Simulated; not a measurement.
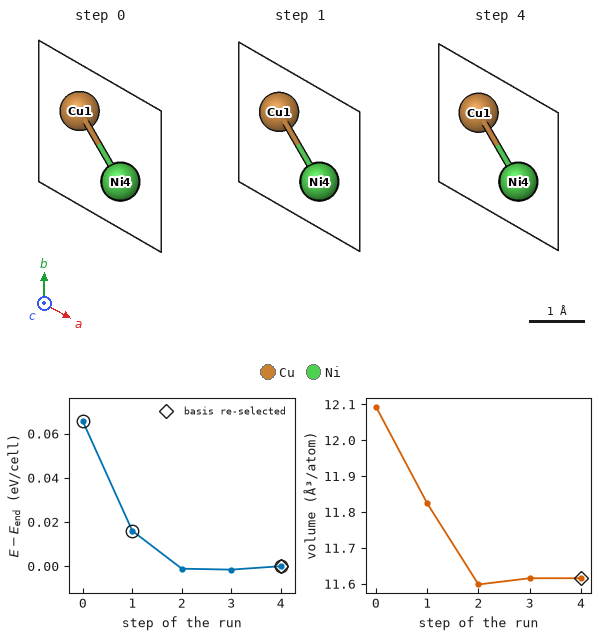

Frames of a relaxation of a crystal of Cu3Ni (a generated structure, set up in P-6m2) (coarse preliminary run), marked on the history of the run. Style: ball-and-stick. Shown: the cell of the calculation, along the c axis.

Theory: DFT PBE, scalar-relativistic, plane waves, PAW. Settings: plane-wave cutoff 420 eV; k-point mesh 6 × 6 × 2; occupations gaussian; smearing width 0.1 eV; collinear spin; cell and atoms relaxed; force threshold 0.04 eV/Å; at most 70 steps.

Question: Describe the path.

Answer: The largest moves relative to the cell, 0.031 Å, are those of Cu atoms. Ni stays in place. The volume changes by −4.0 %, with a = b 2.591 → 2.527 Å (−2.5 %), c 8.319 → 8.402 Å (+1.0 %). Near-neighbour distances that change, for instance: Ni–Ni 2.591 → 2.527 Å, Cu–Cu 2.591 → 2.527 Å, Cu–Ni 2.562 → 2.532 Å, Cu–Cu 2.562 → 2.583 Å. The space group stays P-6m2 (No. 187). After 3 accepted moves (4 points after the start) the energy has fallen by 65.6 meV per cell of the calculation. Largest force component: 0.24 eV/Å at the start, 0.0042 eV/Å at the end. The pressure goes from −5.54 to 0.10 GPa. At 1 point the geometry stayed and the basis and grid were re-selected for the new cell (energy shift of 1.5 meV per cell of the calculation at most each time). The program noted that the starting moments weren't kept. From step 0 to 1: volume −2.2 %, energy −49.6 meV per cell of the calculation. From step 1 to 4: Cu atoms move most (0.02 Å), volume −1.8 %, energy −16.0 meV per cell of the calculation.

| step | E − E(0), meV/atom | largest force component, eV/Å | pressure, GPa | volume, Å³/atom | note |
| --- | --- | --- | --- | --- | --- |
| 0 | 0.00 | 0.2444 | -5.54 | 12.094 |  |
| 1 | -12.40 | 0.1431 | -2.64 | 11.825 |  |
| 2 | -16.68 | 0.0423 | 0.35 | 11.599 |  |
| 3 | -16.78 | 0.0042 | 0.07 | 11.616 |  |
| 4 | -16.39 | 0.0042 | 0.10 | 11.616 | same geometry, new basis |

Limits of the set-up: the k-point mesh is coarse for a cell with partly filled bands.

Timing: the PBE cell relaxation behind this (4 atoms in its input) took 27 s of wall time on one thread of AMD EPYC 9R45 (Zen 5), with a peak memory of 0.39 GiB. The command was `dft run input.yaml --threads 1 --pin off --max-ram 2560MiB --backend cpu --events-out ev --progress --plain --runs-dir out`. The host was shared, so the time is rough. The program was a development build.
